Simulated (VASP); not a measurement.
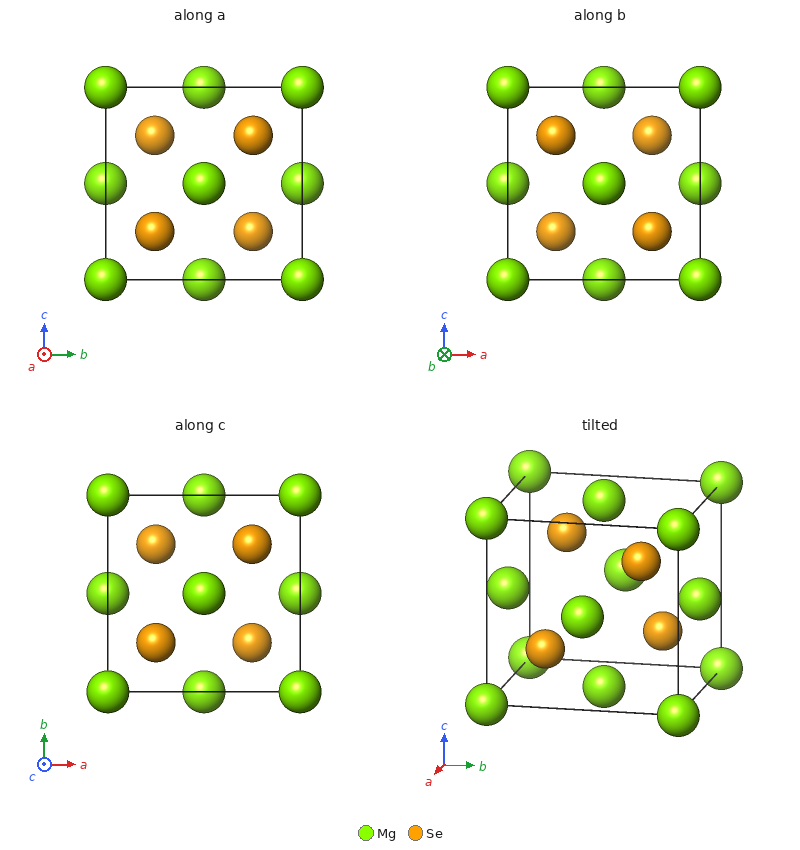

We look at a spheres-only model of the crystal along the a axis, along the b axis, along the c axis and slightly off an axis. Lines trace the edges of the drawn cell (a repeat of the simulation cell).

Lattice parameters: a = 5.888 Å, b = 6.027 Å, c = 5.888 Å, α = 90.00°, β = 90.00°, γ = 90.00°. Put a along x and b in the xy plane.

Question: From the views, write a POSCAR file.

Answer:
```
Mg Se
1.0
     5.888    0.000    0.000
     0.000    6.027    0.000
     0.000    0.000    5.888
Mg Se
4 4
Direct
  0.0000 0.0000 0.0000
  0.5000 0.0000 0.5000
  0.5000 0.5000 0.0000
  0.0000 0.5000 0.5000
  0.7500 0.2500 0.2500
  0.2500 0.2500 0.7500
  0.2500 0.7500 0.2500
  0.7500 0.7500 0.7500
```

Origin of the cell: a structure type filled with these elements by a generator (whether the compound takes this form wasn't checked). The cell was then strained or its atoms displaced on purpose. VASP was used for an electronic-structure calculation on it.

Run time: the PBE single point behind this (2 atoms in its input) took 21 s on one MPI rank of Intel Xeon Platinum 8488C. Launch command: `mpirun -np 1 vasp_std`. The host was shared with other jobs, which can slow a run.
